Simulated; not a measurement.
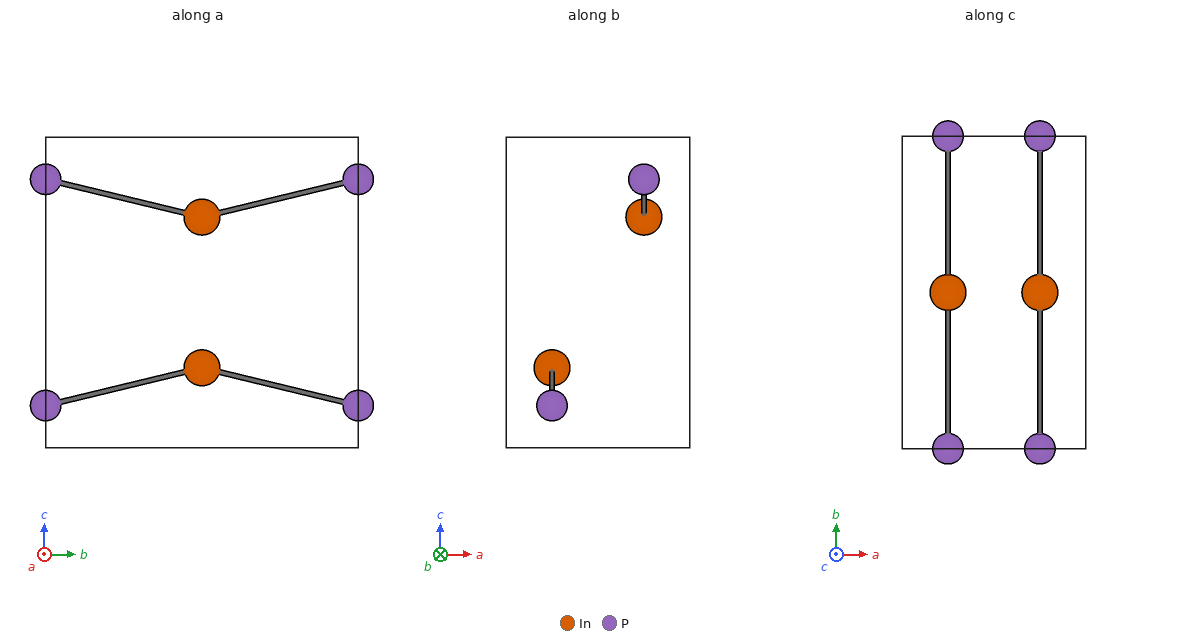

Shown here is a ball-and-stick view of the crystal, taken along the a axis, along the b axis and along the c axis. The edges of the conventional unit cell are marked.

Lattice parameters: a = 3.2387 Å, b = 5.5077 Å, c = 5.4725 Å, α = 90.000°, β = 90.000°, γ = 90.000°.

Express the structure as a CIF in P1 with every atom of the cell, with free fractional coordinates to two decimals.

Answer.
```cif
data_structure
_symmetry_space_group_name_H-M 'P 1'
_symmetry_Int_Tables_number 1
_cell_length_a 3.2387
_cell_length_b 5.5077
_cell_length_c 5.4725
_cell_angle_alpha 90.000
_cell_angle_beta 90.000
_cell_angle_gamma 90.000
_cell_volume 97.62
loop_
_atom_site_label
_atom_site_type_symbol
_atom_site_fract_x
_atom_site_fract_y
_atom_site_fract_z
_atom_site_occupancy
In1 In 0.25 0.50 0.26 1
In2 In 0.75 0.50 0.74 1
P1 P 0.75 0.00 0.86 1
P2 P 0.25 0.00 0.14 1
```

The cell started as a random cell made by a generator, so it need not be a real form of the compound. This is the structure after a relaxation with the program, DFT PBE, scalar-relativistic, plane waves, PAW.

Time and hardware: the PBE cell relaxation behind this (4 atoms in its input) took 2.4 min (wall time) on one thread of AMD EPYC 7R43 (Zen 3), with a peak memory of 0.7 GiB. Command: `dft run input.yaml --threads 1 --pin off --max-ram 2560MiB --backend cpu --events-out ev --progress --plain --runs-dir out`. The host was shared, and the program was a development build.
